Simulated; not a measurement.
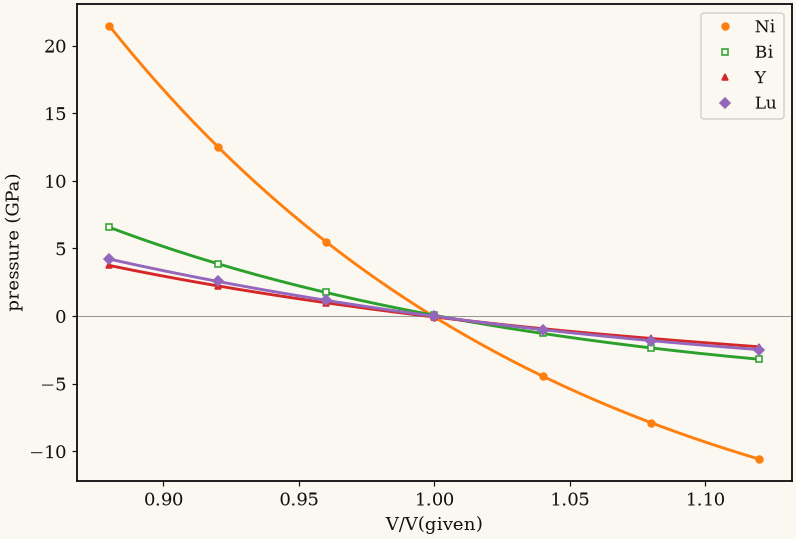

Caption: Pressure against V/V(given), with one curve for each element, for Bi, Lu, Ni and Y (all in space group Pm-3m (No. 221)).

Settings that differ: Ni: k mesh 15×15×15; Bi: k mesh 11×11×11; Y: k mesh 11×11×11; Lu: k mesh 11×11×11; V(given) differs: Ni 13.26 Å³/atom, Bi 37.88 Å³/atom, Y 36.68 Å³/atom, Lu 34.29 Å³/atom.

The fitted equilibrium volumes, smallest first, are Ni 13.20, Lu 34.15, Y 36.32, Bi 37.88 Å³/atom. The fitted bulk moduli, smallest first, are Y 24, Lu 28, Bi 38, Ni 126 GPa. For Ni, the pressure falls from 21.46 GPa at V/V(given) 0.88 to −10.59 GPa at 1.12, and changes sign near 1.00. For Bi, the pressure falls from 6.56 GPa at V/V(given) 0.88 to −3.20 GPa at 1.12, and changes sign near 1.00. For Y, the pressure falls from 3.74 GPa at V/V(given) 0.88 to −2.28 GPa at 1.12, and changes sign near 1.00.

How it was computed, with an electronic-structure code: plane-wave DFT, scalar-relativistic PAW made under PBE with cores redone for the functional, no dispersion; the given relaxed cell is scaled uniformly, energy at zero smearing counts from the unscaled cell, pressure at the given Fermi-Dirac smearing is positive in compression. Level: BLYP, no spin polarisation.

```tsv
setting	value
wave cutoff	420 eV
smearing width	0.1 eV
```

Limits of the calculation: held non-magnetic: a magnetic state may lie lower (Ni).

Timing: 28 timed runs behind this (BLYP equation of state) needed 0.69 to 1.4 s of wall time each (median 0.9 s), on 2 threads of Arm Neoverse V1 or Arm Neoverse V2 (where recorded). Some hosts were shared, so the times are rough. The program was a development build.
